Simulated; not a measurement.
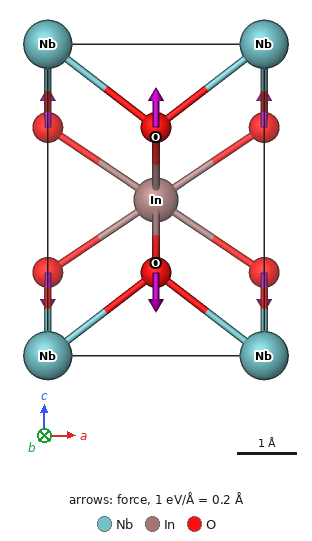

Starting geometry of solid NbInO$_{4}$ (built on the NaHoF4-123 type type) with the computed forces as purple arrows. The picture is a ball-and-stick view of the cell of the calculation, seen along the b axis.

Level of theory: DFT, PBEsol, plane waves, PAW.

The input:
```yaml
crystal:
  lattice:
    - [3.71403669, 0.0, 0.0]
    - [0.0, 3.71403669, 0.0]
    - [0.0, 0.0, 5.34488549]
  atoms:
    - { symbol: Nb, position: [0.0, 0.0, 0.0] }
    - { symbol: In, position: [0.5, 0.5, 0.5] }
    - { symbol: O, position: [0.5, 0.0, 0.73274685] }
    - { symbol: O, position: [0.0, 0.5, 0.26725315] }
    - { symbol: O, position: [0.5, 0.0, 0.26725315] }
    - { symbol: O, position: [0.0, 0.5, 0.73274685] }
kpoints:
  mp_grid: { grid: [6, 6, 4] }
hamiltonian:
  xc: pbesol
scf:
  occupations: { method: fermi_dirac, width: 0.03 }
relax:
  f_tol: 0.01
  cell: {}
  max_steps: 120
```

Run as
```bash
dft run input.yaml --threads 2 --pin off --max-ram 2211MiB --backend cpu --events-out ev --progress --plain --runs-dir out
```

What follows when this structure is relaxed?

It isn't relaxed: the largest force vector, on O atoms, is 3.49 eV/Å. The atoms end up moving mostly along the starting forces (cosine between the two patterns 1.00). The largest moves relative to the cell, 0.18 Å, are those of O3, O4, O5 and O6. O4 goes along −c. Nb and In stay in place. Cell: a = b 3.714 → 3.529 Å (−5.0 %), c 5.345 → 5.118 Å (−4.3 %). Volume −13.6 %. Among the contacts that change: Nb1–O3 2.343 → 2.125 Å. Among the angles between lasting bonds that change: In2–O6–In2 112.4° → 104.2°, Nb1–O6–Nb1 104.9° → 112.2°. The space group stays P4/mmm (No. 123). After 6 accepted moves (8 points after the start) the energy has fallen by 2.445 eV per cell of the calculation. The largest force component goes from 3.5 to under 0.0001 eV/Å. The pressure goes from −24.80 to −0.01 GPa. The SCF was repeated twice at an unchanged geometry on a basis and grid sized afresh for the cell, which shifted the energy by 24.1 meV per cell of the calculation at most.

The PBEsol relaxation behind this (6 atoms in its input) took 58 s (wall time) on 2 threads of Intel Xeon at 2.5 GHz (Skylake/Cascade Lake), with a peak memory of 0.42 GiB. The host was shared, so the time is rough. The program was a development build.
